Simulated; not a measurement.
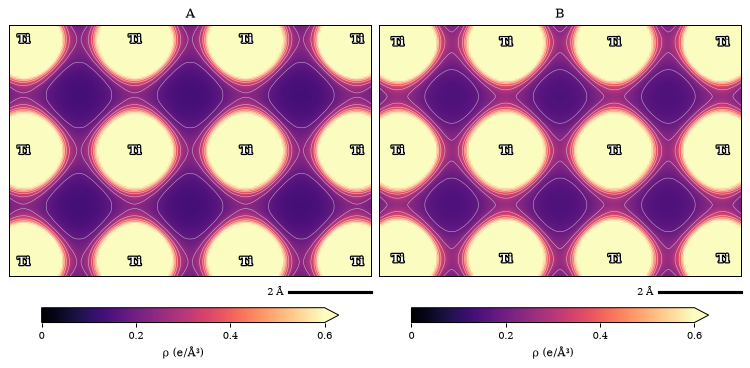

Ti. The valence pseudo-density of two cells that differ in size, on the (001) plane of each (indices in the axes of the calculation cell), at one length scale and on one colour scale; one has 18.5 and the other 20.0 Å³ an atom.

Level of theory: DFT, PBE, plane waves (420 eV) with PAW, scalar-relativistic.

The density is the valence pseudo-density of a PAW calculation; it isn't the true density close to the nuclei.

> Which is the denser cell? Describe the effect of the change.

Panel B is the smaller cell, by 7 % in volume. From the larger cell to the smaller, the shortest Ti–Ti contact goes from 2.71 to 2.64 Å, and the density at its midpoint from 0.24 to 0.26 e/Å³; the pressure goes from −5 to −0.1 GPa.

Cost: of two timed runs behind this (PBE equation of state), the shorter took 1.8 s of wall time and the longer 2.4 s, on one thread of Intel Xeon Platinum 8259CL (Skylake/Cascade Lake). The hosts were shared with other jobs. The program was a development build.
